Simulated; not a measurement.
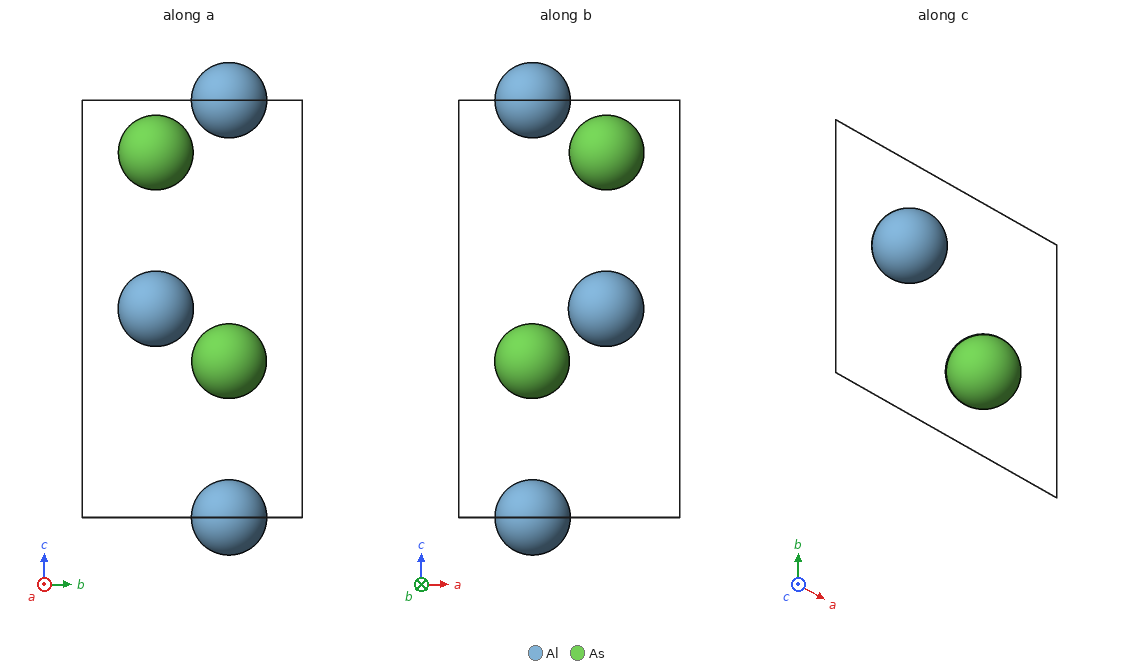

Shown here is a spheres-only view of the crystal, taken along the a axis, along the b axis and along the c axis. The lines enclose the unit cell; boundary atoms appear with their images.

Lattice parameters: a = 4.0070 Å, b = 3.9896 Å, c = 6.5841 Å, α = 90.000°, β = 90.000°, γ = 119.570°.

From the views, write a CIF in P1 with every atom of the cell, with free fractional coordinates to two decimals.

```cif
data_structure
_symmetry_space_group_name_H-M 'P 1'
_symmetry_Int_Tables_number 1
_cell_length_a 4.0070
_cell_length_b 3.9896
_cell_length_c 6.5841
_cell_angle_alpha 90.000
_cell_angle_beta 90.000
_cell_angle_gamma 119.570
_cell_volume 91.55
loop_
_atom_site_label
_atom_site_type_symbol
_atom_site_fract_x
_atom_site_fract_y
_atom_site_fract_z
_atom_site_occupancy
Al1 Al 0.33 0.67 0.00 1
Al2 Al 0.67 0.33 0.50 1
As1 As 0.33 0.67 0.37 1
As2 As 0.67 0.33 0.87 1
```

The structure was taken from a structure type filled with these elements by a generator (whether the compound takes this form wasn't checked). The cell was then strained or its atoms displaced on purpose. A calculation with the program used it as input.

Run time: the PBE single point behind this (4 atoms in its input) took 32 s on 2 threads (processor not recorded). The program was a development build.
